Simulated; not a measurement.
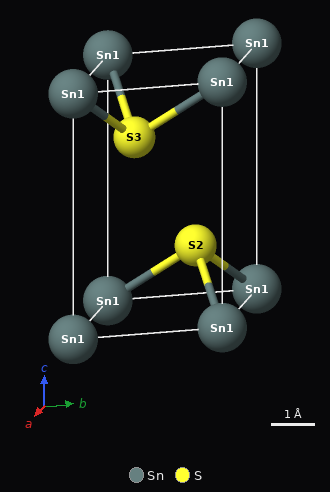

The input geometry (ball-and-stick view of the cell of the calculation, seen slightly off an axis; atoms are numbered from 1 in the order of the input).

## SnS$_{2}$: single-point calculation

SnS$_{2}$ (P-3m1, 3 atoms in the cell), computed with DFT, PBE, plane waves, PAW, no spin polarisation.

The structure was built on a prototype by a generator. The geometry comes from this level: r2scan-rvv10. Figures and captions count atoms from 1; the log counts them from 0 in places.

### The input
```yaml
crystal:
  lattice:
    - [3.6607548086, 0.0, 0.0]
    - [-1.8303774043, 3.1703066613, 0.0]
    - [0.0, 0.0, 5.9617808839]
  atoms:
    - { symbol: Sn, position: [0.0, 0.0, 0.0] }
    - { symbol: S, position: [0.3333333333, 0.6666666667, 0.2455905344] }
    - { symbol: S, position: [0.6666666667, 0.3333333333, 0.7544094656] }
kpoints:
  mp_grid: { grid: [6, 6, 4] }
hamiltonian:
  xc: pbe
scf:
  occupations: { method: fixed }
  n_extra_bands: 4
output:
  forces: true
  stress: true
  eigenvalues: true
  write_density: true
  write_potential: true
  elf: true
  volumetric_format: npy
```

Launched with:
```bash
dft run input.yaml --threads 4 --pin off --max-ram 3686MiB --backend cpu --events-out ev --progress --plain --runs-dir out
```

### Log
```
scf.n_extra_bands = 4 over 13 filled bands (N_el = 26.0): the run solves 17 bands
Engine: dft, x86_64-unknown-linux-gnu
Pseudopotentials: kind: paw
Pseudopotential: Sn, paw, valence charge 14, recommended cutoff 420 eV (normal), Sn.paw
Pseudopotential: S, paw, valence charge 6, recommended cutoff 420 eV (normal), S.paw
Functional definition: PBE
  parameter kappa = 0.804
  parameter beta = 0.06672455060314922
  exchange = pbe_x(kappa = kappa, mu = beta*pi^2/3)
  correlation = pbe_c(beta = beta)
Crystal: 3 atoms, lattice volume = 69.191 Å³
Basis set: ecut = 420 eV, 1327 PW (Γ), exchange–correlation on 50×50×80 points (8 copies of the dense FFT grid, shifted against one another)
Bands: 17, of which v1, the nominal top of the filled ones, is band 13 counted from 1 (12 counted from 0)
Symmetry: 12 space group operations
Space group: P-3m1 (ITA 164), of the structure as read, at distance tolerance 4.1e-5 Å
k-points: 24 of 144
Non-local potential: Sn, projectors of the file, l = 0: 2, l = 1: 2, l = 2: 2, l = 3: 2
Non-local potential: S, projectors of the file, l = 0: 2, l = 1: 2, l = 2: 2
PAW form: soft (Blöchl's): semilocal exchange-correlation on the pseudo side does not see the compensation charge
PAW one-centre angular grid: Sn, 590 points (default); XC on 64 Gauss nodes
PAW one-centre angular grid: S, 110 points (default); XC on 64 Gauss nodes
Initial density: superposition of atomic densities (neutral atoms: chi_scale 0, normalization atom), corrected by the library's trained network
Initial wavefunctions: pseudopotential atomic-orbital guess
Functional: x = pbe(κ = 0.804, μ = 0.2195149727645171), c = pbe(β = 0.06672455060314922)
SCF iter   1: F=—  HF=-7829.425347 eV  |F-HF|=—  |Δ(HF+E_count)|=         —  Δρ=1.09e-3  dr2=4.36e-4  ethr=1.77e-3  ⟨swp⟩=5.0  Hψ=1916  notcnv=0  defer=43
preconditioner: auto → Resta (q_TF=auto, 2.318 Å⁻¹)  ε∞=3.0  [insulator: Δε(μ)=1.499 eV  Ē_g=16.079 eV  n_scr=22 (ndim 8)  ℏωp=22.8 eV  f_vac=0.027  ε∞_Penn≈3.0]
SCF iter   2: F=—  HF=-7829.424694 eV  |F-HF|=—  |Δ(HF+E_count)|=   6.52e-4  Δρ=5.99e-4  dr2=2.21e-4  ethr=1.68e-6  ⟨swp⟩=2.0  Hψ=963  notcnv=0  defer=45
SCF iter   3: F=—  HF=-7829.424877 eV  |F-HF|=—  |Δ(HF+E_count)|=   1.83e-4  Δρ=3.80e-4  dr2=8.28e-5  ethr=8.52e-7  ⟨swp⟩=2.0  Hψ=771  notcnv=0  defer=45
SCF iter   4: F=—  HF=-7829.424873 eV  |F-HF|=—  |Δ(HF+E_count)|=   4.35e-6  Δρ=1.57e-4  dr2=1.43e-5  ethr=3.18e-7  ⟨swp⟩=2.5  Hψ=594  notcnv=0  defer=43
SCF iter   5: F=—  HF=-7829.424867 eV  |F-HF|=—  |Δ(HF+E_count)|=   5.93e-6  Δρ=1.19e-5  dr2=2.49e-7  ethr=5.51e-8  ⟨swp⟩=2.0  Hψ=720  notcnv=0  defer=45
SCF iter   6: F=-7829.424867 eV  HF=-7829.424867 eV  |F-HF|=9.23e-8  |Δ(HF+E_count)|=   6.54e-8  Δρ=1.26e-5  dr2=9.97e-8  ethr=3.85e-10  ⟨swp⟩=11.9  Hψ=3442  notcnv=0
SCF 1 converged in 6 iterations: F = -7829.424867 eV  dr2 = 9.97e-8
  greatest PAW one-centre occupation: 0.993 electrons in one spin orbital (limit 2), on the Sn atom at site 0 (counted from 0), in its partial waves of l = 2
SCF converged after 6 iterations
Free energy (F): -7829.424867 eV
Harris-Foulkes:  -7829.424867 eV  (|F-HF|=9.23e-8)
Internal energy: -7829.424867 eV  (E = F + TS)
E sigma→0 (E₀):  -7829.424867 eV
Fermi energy:    6.234944 eV
--- Per-component energies (eV) ---
  E_band       = -124.979497
  E_kinetic    = 401.133135
  E_local      = -1635.039101  (includes V_loc(G=0)·N_el)
  E_nonlocal   = 27.063373
  E_hartree    = 863.005254
  E_xc         = -574.915100
  E_vxc        = -269.033586  (∫ρ·V_xc dr)
  E_paw        = -5343.369865  (= ΣΔE_a)
  E_vpaw       = -375.120295  (= ΣTr[D̂ρ^β])
  E_aug_tail   = 0.000002  (compensation charges beyond the density's cutoff)
  E_ewald      = -1567.302566
  E_smearing   = -0.000000  (= −TS)
  E_closure    = 0.000000  (closes the sum)
  Σ components = -7829.424867   (vs F -7829.424867, Δ=0.00e0)
--- Forces (eV/Å), atoms counted from 1 ---
  atom   1  Sn    -0.00000000    -0.00000000     0.00000000
  atom   2  S      0.00000000     0.00000000     0.21607814
  atom   3  S     -0.00000000    -0.00000000    -0.21607814
  max |Σ_I F_I| component: 3.70e-17 eV/Å
--- Stress (GPa, compression-positive) ---
        3.121331       0.000000       0.000000
       -0.000000       3.121331       0.000000
        0.000000       0.000000       3.138975
  P = ⅓ Tr σ = 3.1272 GPa (31.272 kbar)
--- Band table (eV; the first three rows and the last of 24) ---
  k-point 0: bands = ["-14.6671", "-14.6671", "-14.6256", "-14.5988", "-14.5988", "-7.4861", "-5.4632", "0.7538", "5.6090", "5.6090", "5.9041", "5.9041", "6.2349", "8.1790", "9.8937", "11.6542", "11.6542"]
  k-point 1: bands = ["-14.6671", "-14.6671", "-14.6256", "-14.5988", "-14.5988", "-7.4193", "-5.6162", "1.1670", "5.3100", "5.5681", "5.5681", "5.9658", "5.9658", "8.8221", "9.9294", "11.5403", "11.5403"]
  k-point 2: bands = ["-14.6671", "-14.6671", "-14.6255", "-14.5988", "-14.5988", "-7.3425", "-5.7738", "1.7038", "4.4692", "5.5372", "5.5372", "6.0178", "6.0178", "9.2604", "9.9594", "11.4327", "11.4327"]
  k-point 23: bands = ["-14.6901", "-14.6901", "-14.5981", "-14.5981", "-14.5750", "-5.0255", "-5.0255", "-0.8214", "2.2730", "2.2730", "2.7593", "5.9005", "5.9005", "9.2864", "11.7121", "11.7121", "13.3967"]
```

### File rho_z.tsv
```
# z_ang	rho[e/angstrom^3]
# format = dft-planar-average/11
# lattice	3.660754809	0.000000000	0.000000000
# lattice	-1.830377404	3.170306661	0.000000000
# lattice	0.000000000	0.000000000	5.961780884
# sites	3
# site	50	0.000000000	0.000000000	0.000000000
# site	16	0.000000000	2.113537774	1.464156953
# site	16	1.830377404	1.056768887	4.497623931
0.000000	1.158018e0
0.149045	1.069090e0
0.298089	8.568650e-1
0.447134	6.337290e-1
0.596178	4.802576e-1
0.745223	4.099363e-1
0.894267	3.926634e-1
1.043312	3.903559e-1
1.192356	3.798712e-1
1.341401	3.598980e-1
1.490445	3.410205e-1
1.639490	3.276393e-1
1.788534	3.103968e-1
1.937579	2.767962e-1
2.086623	2.256443e-1
2.235668	1.681024e-1
2.384712	1.172660e-1
2.533757	7.976883e-2
2.682801	5.561443e-2
2.831846	4.241229e-2
2.980890	3.824137e-2
3.129935	4.241229e-2
3.278979	5.561443e-2
3.428024	7.976883e-2
3.577069	1.172660e-1
3.726113	1.681024e-1
3.875158	2.256443e-1
4.024202	2.767962e-1
4.173247	3.103968e-1
4.322291	3.276393e-1
4.471336	3.410205e-1
4.620380	3.598980e-1
4.769425	3.798712e-1
4.918469	3.903559e-1
5.067514	3.926634e-1
5.216558	4.099363e-1
5.365603	4.802576e-1
5.514647	6.337290e-1
5.663692	8.568650e-1
5.812736	1.069090e0
```

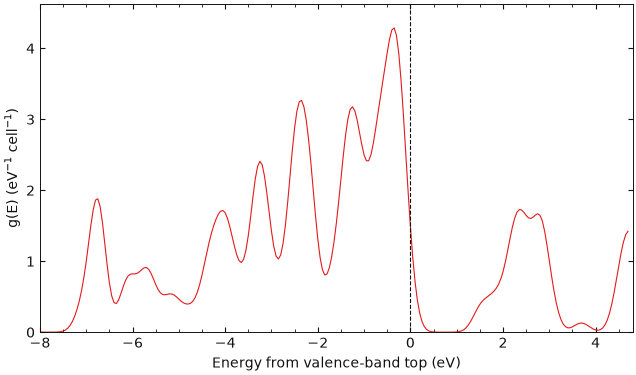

Density of states (the curve is built from the levels of the k mesh with Gaussians 0.4 eV wide, which also blur the band edges), with energies from the valence-band top. There is a gap of 1.50 eV on the k-point mesh. Small ripples come from the finite k-point mesh.

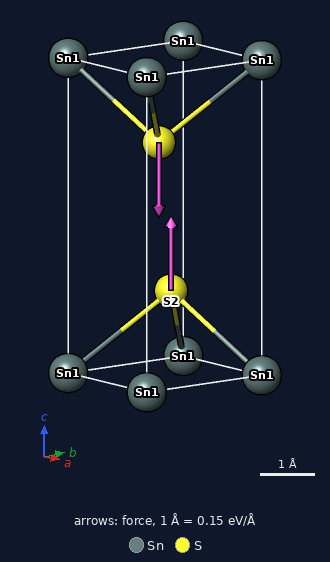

Forces on the atoms as pink arrows (ball-and-stick view of the cell of the calculation, seen slightly off an axis; atoms are numbered from 1 in the order of the input). The largest act on S2, S3 (0.22 eV/Å). The geometry is not a stationary point of this energy.

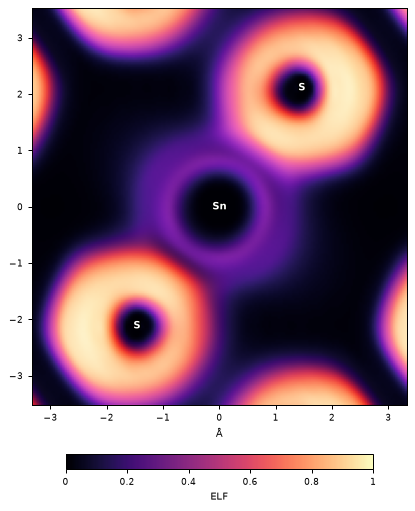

ELF on the (110) plane of the conventional cell. The plane passes through Sn and S nuclei. Sn–S (2.57 Å): the ELF is about 0.55 at the midpoint. The plotted fields are those of the smooth pseudo-waves, so they aren't physical inside the PAW spheres.

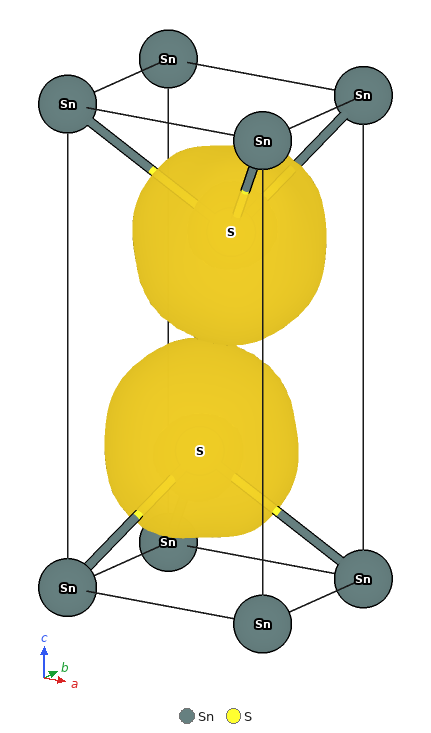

Isosurface of the electron localisation function at 0.7 (yellow), seen slightly off an axis. Only the valence region is drawn (cores and ρ < 0.01 e/Å³ removed). Sticks mark near contacts. The outline is the cell set on symmetry axes. Profiles from the grid: Sn–S (2.57 Å): the ELF is about 0.55 at the midpoint.

### Results in brief

```tsv
quantity	value
outcome	converged
space group (tolerance 0.01 Å)	P-3m1 (164)
electrons treated	26
free energy	−7829.4249 eV
Fermi energy	6.235 eV
gap on the k-point mesh	1.50 eV
pressure	3.13 GPa
largest force (length of the vector)	0.216 eV/Å
hardware	4 threads of an x86-64 CPU, shared host
wall time	0.6 s (CPU time 1.6 s)
peak memory	0.41 GiB
```
